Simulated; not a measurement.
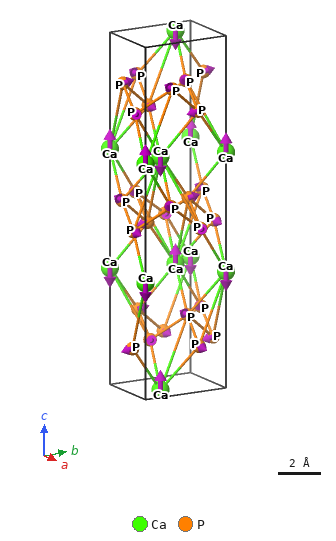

This is a relaxation of a crystal of CaP3 (built on the BiI3-148 type type). The starting structure is drawn; purple arrows show the displacements (the part carried along by the change of the cell is left out), at their true length.

A ball-and-stick model of the conventional cell (3 times the calculation's cell), seen slightly off an axis. Lengths and directions refer to the drawn axes.

Theory: DFT, r2SCAN+rVV10, plane waves, PAW.

Input
```yaml
crystal:
  lattice:
    - [2.8918080618, 1.6695861629, 5.760988462]
    - [-2.8918080618, 1.6695861629, 5.760988462]
    - [0.0, -3.3391723259, 5.760988462]
  atoms:
    - { symbol: Ca, position: [0.6691336587, 0.6691336587, 0.6691336587] }
    - { symbol: Ca, position: [0.3308663413, 0.3308663413, 0.3308663413] }
    - { symbol: P, position: [0.8618977667, 0.2174676933, 0.5300360214] }
    - { symbol: P, position: [0.2174676933, 0.5300360214, 0.8618977667] }
    - { symbol: P, position: [0.4699639786, 0.1381022333, 0.7825323067] }
    - { symbol: P, position: [0.7825323067, 0.4699639786, 0.1381022333] }
    - { symbol: P, position: [0.1381022333, 0.7825323067, 0.4699639786] }
    - { symbol: P, position: [0.5300360214, 0.8618977667, 0.2174676933] }
kpoints:
  mp_grid: { grid: [6, 6, 6] }
hamiltonian:
  xc: r2scan
  dispersion: rvv10
scf:
  occupations: { method: fermi_dirac, width: 0.03 }
relax:
  f_tol: 0.01
  cell: {}
  max_steps: 120
```

Launched with:
```bash
dft run input.yaml --threads 4 --pin off --max-ram 4608MiB --backend cpu --events-out ev --progress --plain --runs-dir out
```

### Describe the change and its energy.

After 22 accepted moves (25 points after the start) the energy has fallen by 2.622 eV per cell of the calculation. The largest force component goes from 0.1 to 0.0016 eV/Å. Pressure: 1.25 GPa at the start and 0.01 GPa at the end. The line search rejected the trial step at point 18 of the run, counted from 0. At 2 points the geometry stayed and the basis and grid were re-selected for the new cell (energy shift of 41.2 meV per cell of the calculation at most each time). The largest moves relative to the cell, 0.99 Å, are those of Ca1 and Ca2. Ca2 goes along −c. By element the largest moves are Ca 0.99 Å, P 0.60 Å. Cell: a = b 5.784 → 7.319 Å (+26.6 %), c 17.283 → 11.817 Å (−31.6 %). Volume +9.5 %. Among the contacts that change: P3–P7 2.413 → 3.860 Å, Ca1–Ca2 3.340 → 4.690 Å, Ca1–P3 3.998 → 3.061 Å, Ca1–P3 (another image) 2.955 → 3.021 Å. Bond angles that change, for instance: P5–Ca1–P6 69.6° → 118.6°, P3–Ca1–P5 177.1° → 134.5°, P3–Ca1–P6 113.3° → 79.0°. The space group stays R-3 (No. 148). Cost: 5.8 min on 4 threads of Arm Neoverse V1 (shared host), peak memory 1.6 GiB.
